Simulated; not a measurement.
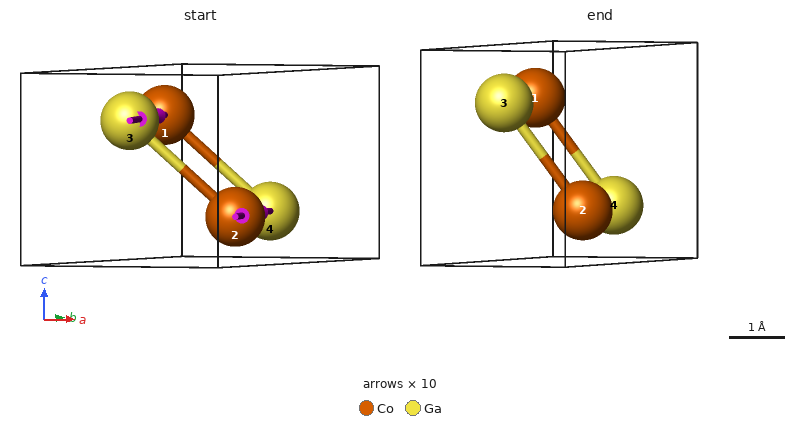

The structure of a crystal of GaCo (a generated structure, set up in Cmcm) before (left) and after (right) a relaxation, at one scale. The purple arrows give the displacements (the part carried along by the change of the cell is left out), magnified 10 times.

A ball-and-stick model of the cell of the calculation, seen from a free direction.

All numbers below come from DFT, PAW plane waves, r2SCAN. Set-up: plane-wave cutoff 500 eV; k-point mesh 5 × 5 × 5; occupations fermi dirac; smearing width 0.1 eV; no spin polarisation; cell and atoms relaxed; at most 40 steps.

Summarise the run.

The largest moves relative to the cell, 0.096 Å, are those of Ga3 and Ga4. Ga4 goes along [1 −2 0]. Largest moves by element: Ga 0.096 Å, Co 0.074 Å. The drawn cell changes as follows: a 3.723 → 2.728 Å (−26.7 %), b 5.054 → 4.703 Å (−7.0 %), c 3.525 → 3.949 Å (+12.0 %), γ 68.4° → 73.1°; the volume changes by −21.4 %. Some distances before and after: Co1–Ga3 2.622 → 2.341 Å, Ga3–Ga4 2.354 → 2.597 Å, Co1–Ga3 (another image) 2.789 → 2.554 Å, Co1–Ga4 2.615 → 2.446 Å. The space group stays Cmcm (No. 63). Over 12 accepted moves (16 points after the start) the energy falls by 2.017 eV per cell of the calculation. Largest force component: 2.4 eV/Å at the start, 0.00034 eV/Å at the end. Pressure: −17.71 GPa at the start and −0.01 GPa at the end. The line search rejected the trial steps at points 6, 14 of the run, counted from 0. At 2 points the geometry stayed and the basis and grid were re-selected for the new cell (energy shift of 0.6 meV per cell of the calculation at most each time).

Cost: the run behind this (4 atoms in its input) took 3.4 min (wall time) on one thread of Arm Neoverse V2. Command: `dft run input.yaml --threads 1 --pin off --max-ram 2560MiB --backend cpu --events-out ev --progress --plain --runs-dir out`. The host was shared with other jobs. The program was a development build.
